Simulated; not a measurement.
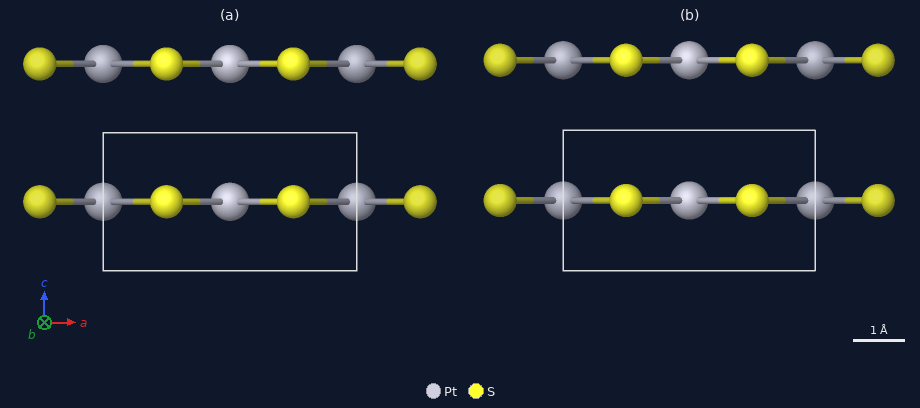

The structure of solid PtS2 (a generated structure, set up in Cmmm) (coarse preliminary run) before (left) and after (right) a relaxation, at one scale.

A ball-and-stick model of the conventional cell (2 times the calculation's cell), repeated 1 × 1 × 2 with one cell outlined, seen along the b axis. Lengths and directions refer to the drawn axes.

The calculation used an electronic-structure code, DFT PBE, scalar-relativistic, plane waves, PAW.

Input file:
```yaml
crystal:
  lattice:
    - [2.5032348255, -4.1626854038, 0.0]
    - [2.5032348255, 4.1626854038, 0.0]
    - [0.0, 0.0, 2.7198968315]
  atoms:
    - { symbol: Pt, position: [0.5, 0.5, 0.5] }
    - { symbol: S, position: [0.0, 0.5, 0.5] }
    - { symbol: S, position: [0.5, 0.0, 0.5] }
basis:
  ecutwfc: 420
kpoints:
  mp_grid: { grid: [4, 4, 6] }
hamiltonian:
  xc: pbe
scf:
  occupations: { method: gaussian, width: 0.1 }
  lower_state_search: "off"
output:
  forces: true
  stress: true
  eigenvalues: true
relax:
  adjacent_minimum: "off"
  f_tol: 0.04
  max_steps: 70
  cell: { stress_tol: 0.4 }
```

Run as
```bash
dft run input.yaml --threads 1 --pin off --max-ram 2560MiB --backend cpu --events-out ev --progress --plain --runs-dir out
```

**What changed between the two?**

After 2 accepted moves (3 points after the start) the energy has fallen by 14.1 meV per cell of the calculation. All forces vanish by symmetry, so only the cell relaxes. The pressure goes from 0.03 to −0.03 GPa. The SCF was repeated once at an unchanged geometry on a basis and grid sized afresh for the cell, which shifted the energy by less than 0.05 meV per cell of the calculation at most. The atoms keep their places relative to the cell (all moves are under 0.005 Å). The volume changes by +0.6 %, with a 5.006 → 4.974 Å (−0.7 %), b 8.325 → 8.282 Å (−0.5 %), c 2.720 → 2.769 Å (+1.8 %). Some distances before and after: Pt1–Pt1 2.720 → 2.769 Å, Pt1–S2 2.429 → 2.415 Å. The space group stays Cmmm (No. 65).

Limits of the set-up: the k-point mesh may be coarse for a cell with partly filled bands; without a dispersion correction the spacing of layers or molecules that only dispersion holds together is unreliable.

Timing: the PBE cell relaxation behind this (3 atoms in its input) took 7 s on one thread of Arm Neoverse V2, with a peak memory of 0.33 GiB. The host was shared, and the program was a development build.
